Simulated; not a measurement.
**Re: geometry relaxation (part 2 of 2)**

Continued. System: Re (I4₁/amd, 2 atoms in the cell). Method: DFT, PBE, plane waves, PAW, spin-polarised; cutoff 420 eV, 18×18×18 k-mesh, Fermi–Dirac smearing of 0.1 eV, collinear spins. Some settings of this run were made unusual or wrong on purpose.

Geometry of the input (Å; fractional positions):
```
-2.1816  2.1816  1.1279
2.1816  -2.1816  1.1279
2.1816  2.1816  -1.1279
Re -0.3750  -0.1250  -0.2500
Re 0.3750  0.1250  0.2500
```

### Output, continued
```
SCF iter   1: F=—  HF=-21726.513079 eV  |F-HF|=—  |Δ(HF+E_count)|=         —  Δρ=7.05e-4 (↑4.16e-4 ↓7.05e-4)  dr2=5.41e-5  dr2_m=4.67e-5  M=0.000 μB ∫|m|=0.003 μB  β_m=0.65  ethr=8.41e-8  ⟨swp⟩=3.0  Hψ=119591  notcnv=0
eigensolver tolerance schedule calibrated: the retry pair's looser diagonalisation under-reported the residual by θ = 0.53 (0.12/decade); ethr = c·dr2/N_el runs at the constant in force after the calibration composes with the one it found (an armed cap, an earlier calibration), c = 7.3e-2
preconditioner: auto → none  [metal: Δε(μ)=0.001 eV  Ē_g=14.123 eV  σ=0.100 eV  W_gap=0.00  n_scr=0 (ndim 8)  ℏωp=30.0 eV  f_vac=0.000  D(μ)=1.54/eV (n_scr^D=16)]
SCF iter   2: F=—  HF=-21726.513107 eV  |F-HF|=—  |Δ(HF+E_count)|=   2.78e-5  Δρ=2.39e-4 (↑2.39e-4 ↓2.30e-4)  dr2=1.16e-6  dr2_m=9.75e-6  M=0.000 μB ∫|m|=0.001 μB  β_m=0.59  ethr=8.41e-8  ⟨swp⟩=2.0  Hψ=32357  notcnv=0
SCF iter   3: F=—  HF=-21726.513116 eV  |F-HF|=—  |Δ(HF+E_count)|=   9.31e-6  Δρ=7.61e-5 (↑7.61e-5 ↓6.71e-5)  dr2=4.46e-8  dr2_m=9.82e-7  M=0.000 μB ∫|m|=0.000 μB  β_m=0.73  ethr=2.84e-9  ⟨swp⟩=2.0  Hψ=35774  notcnv=0
SCF iter   4: F=—  HF=-21726.513117 eV  |F-HF|=—  |Δ(HF+E_count)|=   1.23e-6  Δρ=7.42e-6 (↑7.42e-6 ↓5.53e-6)  dr2=4.85e-9  dr2_m=4.97e-9  M=0.000 μB ∫|m|=0.000 μB  β_m=0.87  ethr=1.09e-10  ⟨swp⟩=3.0  Hψ=41766  notcnv=0
SCF iter   5: F=-21726.513117 eV  HF=-21726.513117 eV  |F-HF|=3.02e-10  |Δ(HF+E_count)|=   3.77e-8  Δρ=1.24e-6 (↑1.23e-6 ↓1.24e-6)  dr2=6.61e-10  dr2_m=3.82e-11  M=0.000 μB ∫|m|=0.000 μB  ethr=1.18e-11  ⟨swp⟩=1.2  Hψ=61293  notcnv=0
the starting moments were not kept: the SCF closed with an absolute magnetisation of 3.4e-6 μB, where they sum to 7 μB in size (2 sites). That is at most 0.1 of that sum. Measured as dr2_m measures the in/out step, that magnetisation stands 2.1e-12 eV from none, at or under the dr2_threshold of 2.0e-7 eV: it is no larger than a step whose dr2_m would equal this threshold.
SCF 3 converged in 5 iterations: F = -21726.513117 eV  dr2 = 6.61e-10
relax step   3: F+E_penalty+E_count = -21726.51311746 eV  Δ(F+E_penalty+E_count) = -1.092e-3 eV  max|allowed force component| = 6.939e-18 eV/Å  Δτ_max = 0.0000 Å  P = +307.346 GPa  Ω = 21.472 Å³  energy of the carried Pulay correction = -6.107e-6 eV  fix = [volume]  reactions: volume +307.346 GPa  (5 SCF iters, dr2 threshold 2.00e-7 eV, accepted)
Initial wavefunctions: pseudopotential atomic-orbital guess (no wavefunctions were taken with the density)
iter 1 solved again at ethr=2.65e-9 eV; its pass at ethr=3.10e-3 eV (dr2=7.95e-7 eV) is discarded
SCF iter   1: F=—  HF=-21726.513145 eV  |F-HF|=—  |Δ(HF+E_count)|=         —  Δρ=2.25e-5 (↑2.25e-5 ↓2.23e-5)  dr2=5.21e-8  dr2_m=3.81e-11  M=0.000 μB ∫|m|=0.000 μB  β_m=0.65  ethr=2.65e-9  ⟨swp⟩=4.2  Hψ=175661  notcnv=0
preconditioner: auto → none  [metal: Δε(μ)=0.005 eV  Ē_g=14.122 eV  σ=0.100 eV  W_gap=0.01  n_scr=0 (ndim 8)  ℏωp=30.0 eV  f_vac=0.000  D(μ)=1.54/eV (n_scr^D=16)]
SCF iter   2: F=—  HF=-21726.513145 eV  |F-HF|=—  |Δ(HF+E_count)|=   1.86e-9  Δρ=7.40e-6 (↑7.40e-6 ↓7.31e-6)  dr2=5.22e-9  dr2_m=8.02e-12  M=0.000 μB ∫|m|=0.000 μB  β_m=0.61  ethr=1.74e-10  ⟨swp⟩=1.9  Hψ=32978  notcnv=0
SCF iter   3: F=—  HF=-21726.513145 eV  |F-HF|=—  |Δ(HF+E_count)|=   4.79e-9  Δρ=8.27e-7 (↑8.18e-7 ↓8.27e-7)  dr2=8.93e-11  dr2_m=6.39e-13  M=0.000 μB ∫|m|=0.000 μB  β_m=0.69  ethr=1.74e-11  ⟨swp⟩=2.3  Hψ=30150  notcnv=0
SCF iter   4: F=-21726.513145 eV  HF=-21726.513145 eV  |F-HF|=1.46e-11  |Δ(HF+E_count)|=  2.26e-10  Δρ=1.70e-7 (↑1.69e-7 ↓1.70e-7)  dr2=7.75e-12  dr2_m=6.73e-14  M=0.000 μB ∫|m|=0.000 μB  ethr=1.00e-12  ⟨swp⟩=2.0  Hψ=56296  notcnv=0
the starting moments were not kept: the SCF closed with an absolute magnetisation of 1.8e-7 μB, where they sum to 7 μB in size (2 sites). That is at most 0.1 of that sum. Measured as dr2_m measures the in/out step, that magnetisation stands 6.1e-15 eV from none, at or under the dr2_threshold of 5.8e-10 eV: it is no larger than a step whose dr2_m would equal this threshold.
SCF 4 converged in 4 iterations: F = -21726.513145 eV  dr2 = 7.75e-12
relax step   4: F+E_penalty+E_count = -21726.51314487 eV  Δ(F+E_penalty+E_count) = -2.741e-5 eV  max|allowed force component| = 2.082e-17 eV/Å  Δτ_max = 0.0000 Å  P = +307.348 GPa  Ω = 21.472 Å³  fix = [volume]  reactions: volume +307.348 GPa  stress off target by 3.59e-2 GPa on what of the cell is left free  SCF on the basis re-selected at this cell (its energy is not comparable with the rows above)  (4 SCF iters)
```

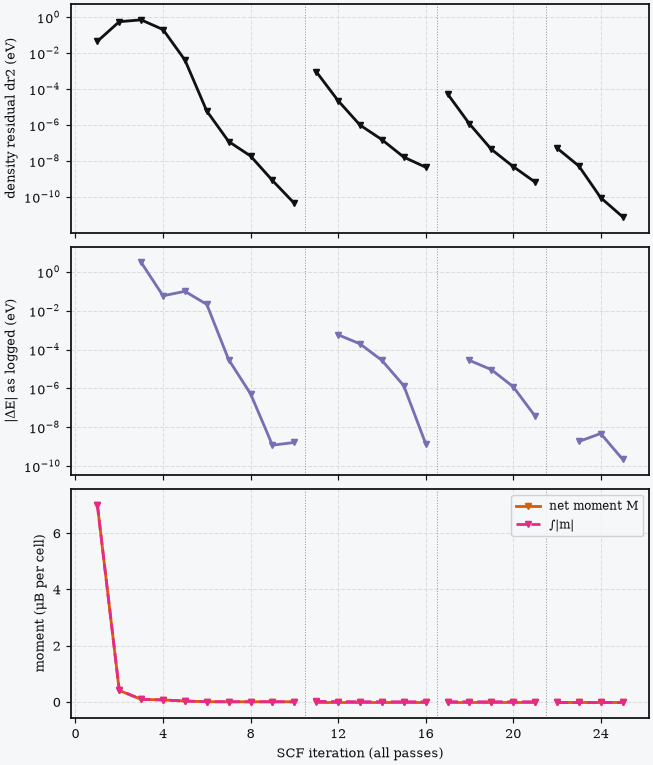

*Convergence of the self-consistent field: density residual dr2, size of the energy change and magnetic moment against the SCF iteration. The dotted lines part the SCF passes of the relaxation: geometry steps, rejected trials and re-solves on a re-selected basis.*

The passes take 10, 6, 5 and 4 iterations. The net moment goes from 7.0 to 0.0 μB per cell, and ∫|m| falls to zero.

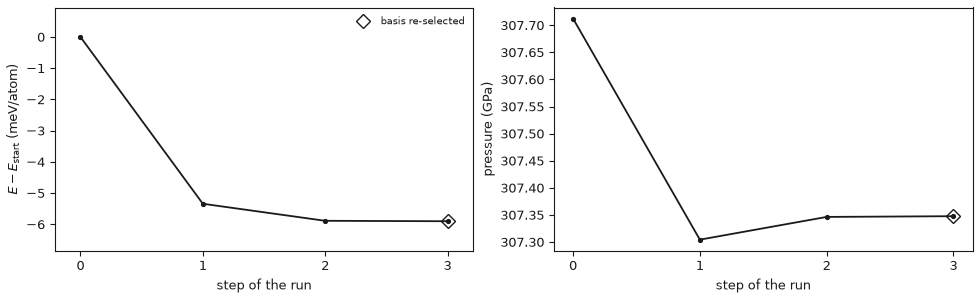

*Progress of the relaxation, step by step (the first geometry is step 0 here and step 1 in the log).*

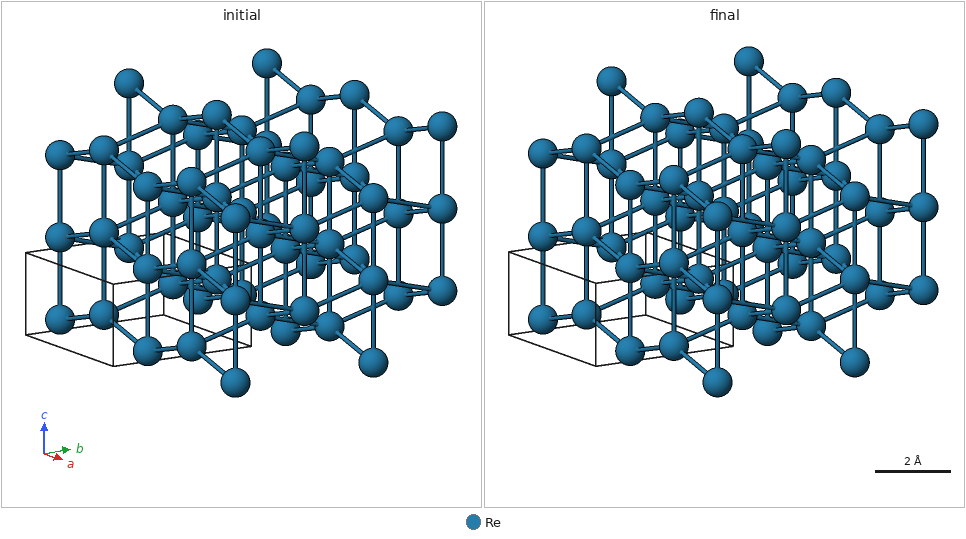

*Before (left) and after (right) the relaxation, at one scale (ball-and-stick view of the cell 2 times as large as that of the calculation, set on its symmetry axes, repeated 2 × 2 × 3, seen at an oblique angle).*

The atoms keep their places relative to the cell (all moves are under 0.005 Å). The drawn cell changes at constant volume: a = b 4.363 → 4.344 Å (−0.4 %), c 2.256 → 2.276 Å (+0.9 %). Among the contacts that change: Re1–Re1 2.256 → 2.276 Å, Re1–Re2 2.253 → 2.245 Å. The space group stays I4_1/amd (No. 141). Over 2 geometry steps the energy falls by 5.9 meV per atom. All forces vanish by symmetry, so only the cell relaxes. The pressure goes from 307.71 to 307.35 GPa. A last SCF at the same geometry on a re-selected plane-wave basis shifts the energy by next to nothing (0.0 meV per atom). (Atoms are counted from 1 in the order of the input.)

```
basis re-selected at this cell: Δ(F+E_penalty+E_count) = -2.741e-5 eV, ΔP = +0.001 GPa vs the last step (what re-selecting the basis moved, of the pressure what is left beyond the Pulay correction that the steps carried, after the strain that the cell walked since its last selection, with what the two solves' SCF thresholds leave and, on support functions, any second-order correction that the steps lacked; it is no measure of the basis error at this ecutwfc). This SCF's stress stands 3.59e-2 GPa from its target on what of the cell is left free (relax.cell.stress_tol is 2.70e-1 GPa) and its largest allowed force component is 2.08e-17 eV/Å (relax.f_tol is 5.00e-3 eV/Å): within both
SCF converged after 4 iterations
Magnetization: 0.0000 μB (15.0000 up, 15.0000 down)
Absolute magnetization: 0.0000 μB (∫|ρ↑−ρ↓|, with the PAW one-centre terms)
Spin contamination: 0.0000 ħ² per cell (⟨S²⟩ above its minimum at these occupations)
Per-site moments (μB) at R_I (Å): [(9.308856964315574e-10, 0.9260986467733889), (9.308857345908702e-10, 0.9260986467733889)]
Free energy (F): -21726.513145 eV
Harris-Foulkes:  -21726.513145 eV  (|F-HF|=1.46e-11)
Internal energy: -21726.463382 eV  (E = F + TS)
E sigma→0 (E₀):  -21726.488264 eV
Entropy (-TS):   -0.049762 eV (-24.881 meV/atom)
Fermi energy:    35.170838 eV
--- Per-component energies (eV) ---
  E_band       = 140.629105
  E_kinetic    = 1147.113114
  E_local      = -1078.729321  (includes V_loc(G=0)·N_el)
  E_nonlocal   = 104.759879
  E_hartree    = 447.436727
  E_xc         = -825.496325
  E_vxc        = -631.073192  (∫ρ·V_xc dr)
  E_paw        = -17325.019552  (= ΣΔE_a)
  E_vpaw       = -296.314638  (= ΣTr[D̂ρ^β])
  E_aug_tail   = -0.000143  (compensation charges beyond the density's cutoff)
  E_ewald      = -4196.527763
  E_smearing   = -0.049762  (= −TS)
  E_closure    = 0.000000  (closes the sum)
  Σ components = -21726.513145   (vs F -21726.513145, Δ=0.00e0)
--- Forces (eV/Å), atoms counted from 1 ---
  atom   1  Re    -0.00000000    -0.00000000     0.00000000
  atom   2  Re     0.00000000    -0.00000000     0.00000000
  max |Σ_I F_I| component: 2.08e-16 eV/Å
--- Stress (GPa, compression-positive) ---
      307.365647       0.000000       0.000000
        0.000000     307.365647       0.000000
        0.000000       0.000000     307.311807
  P = ⅓ Tr σ = 307.3477 GPa (3073.477 kbar)
--- Relaxed structure (3 steps of the walk, 3 accepted, 1 SCFs on fresh bases) ---
  F+E_penalty+E_count = -21726.51314487 eV   max|allowed force component| = 2.082e-17 eV/Å   (the final SCF, on the basis selected at the relaxed cell)
  cell:  # Å, volume = 21.4720 Å³
    - [-2.171772746755805, 2.171772746755805, 1.1381064911141905]
    - [2.171772746755805, -2.171772746755805, 1.1381064911141905]
    - [2.171772746755805, 2.171772746755805, -1.1381064911141905]
  atoms:
    - { symbol: Re, position: [-0.375, -0.125, -0.25] }
    - { symbol: Re, position: [0.375, 0.125, 0.25] }
```

### Trajectory as extended XYZ (Å, eV, eV/Å), 4 frames, from step=1 to step=4
```
2
Lattice="-2.1816 2.1816 1.1279 2.1816 -2.1816 1.1279 2.1816 2.1816 -1.1279" Properties=species:S:1:pos:R:3:forces:R:3 step=1 energy=-21726.50135 pressure_GPa=307.71
Re    0.0000   -1.0908   -0.2820    0.0000   0.0000   0.0000
Re    0.0000    1.0908    0.2820    0.0000   0.0000   0.0000
2
Lattice="-2.1688 2.1688 1.1412 2.1688 -2.1688 1.1412 2.1688 2.1688 -1.1412" Properties=species:S:1:pos:R:3:forces:R:3 step=2 energy=-21726.51203 pressure_GPa=307.30
Re    0.0000   -1.0844   -0.2853    0.0000   0.0000   0.0000
Re    0.0000    1.0844    0.2853    0.0000   0.0000   0.0000
2
Lattice="-2.1718 2.1718 1.1381 2.1718 -2.1718 1.1381 2.1718 2.1718 -1.1381" Properties=species:S:1:pos:R:3:forces:R:3 step=3 energy=-21726.51312 pressure_GPa=307.35
Re    0.0000   -1.0859   -0.2845    0.0000   0.0000   0.0000
Re    0.0000    1.0859    0.2845    0.0000   0.0000   0.0000
2
Lattice="-2.1718 2.1718 1.1381 2.1718 -2.1718 1.1381 2.1718 2.1718 -1.1381" Properties=species:S:1:pos:R:3:forces:R:3 step=4 energy=-21726.51315 pressure_GPa=307.35
Re    0.0000   -1.0859   -0.2845    0.0000   0.0000   0.0000
Re    0.0000    1.0859    0.2845    0.0000   0.0000   0.0000
```

Timing: the run behind this (2 atoms in its input) took 1.7 min of wall time on one thread of Arm Neoverse V1, with a peak memory of 0.6 GiB. Command: `dft run input.yaml --threads 1 --pin off --max-ram 2048MiB --backend cpu --events-out ev --progress --plain --runs-dir out`. The host was shared with other jobs. The program was a development build.
